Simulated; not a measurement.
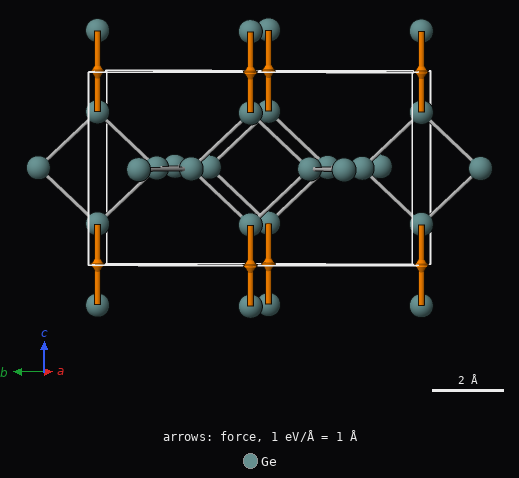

Starting geometry of crystalline Ge (a generated structure, set up in Cmmm) (coarse preliminary run) with the computed forces as orange arrows. The picture is a ball-and-stick view of the conventional cell (2 times the calculation's cell), seen from a free direction. Lengths and directions refer to the drawn axes.

These are results of DFT PBE, scalar-relativistic, plane waves, PAW, not measurements. (plane-wave cutoff 420 eV; k-point mesh 6 × 6 × 4; occupations gaussian; smearing width 0.1 eV; no spin polarisation; cell and atoms relaxed; force threshold 0.04 eV/Å; at most 70 steps)

Q: Is this structure relaxed? If not, where do the atoms go?

A: It isn't relaxed: the largest force vector, on Ge atoms, is 1.48 eV/Å. The final displacements have little in common with the starting forces (cosine between the two patterns 0.10). The largest moves relative to the cell, 0.057 Å, are those of Ge atoms. The drawn cell changes as follows: a 3.864 → 3.922 Å (+1.5 %), b 9.221 → 10.425 Å (+13.0 %), c 5.457 → 5.713 Å (+4.7 %); the volume changes by +20.1 %. Some distances before and after: Ge–Ge 2.296 → 2.479 Å, Ge–Ge 2.296 → 2.394 Å. Bond angles that change, for instance: Ge–Ge–Ge 114.6° → 104.6°, Ge–Ge–Ge 113.2° → 117.1°, Ge–Ge–Ge 93.7° → 96.1°. The space group stays Cmmm (No. 65). Over 5 accepted moves (7 points after the start) the energy falls by 226 meV per atom. The largest force component goes from 1.5 to 0.033 eV/Å. Pressure: 13.40 GPa at the start and 0.02 GPa at the end. The SCF was repeated twice at an unchanged geometry on a basis and grid sized afresh for the cell, which shifted the energy by 4.0 meV per atom at most.

The PBE cell relaxation behind this (4 atoms in its input) took 65 s of wall time on one thread of Arm Neoverse V1, with a peak memory of 0.43 GiB. Command: `dft run input.yaml --threads 1 --pin off --max-ram 2560MiB --backend cpu --events-out ev --progress --plain --runs-dir out`. The host was shared, so the time is rough. The program was a development build.
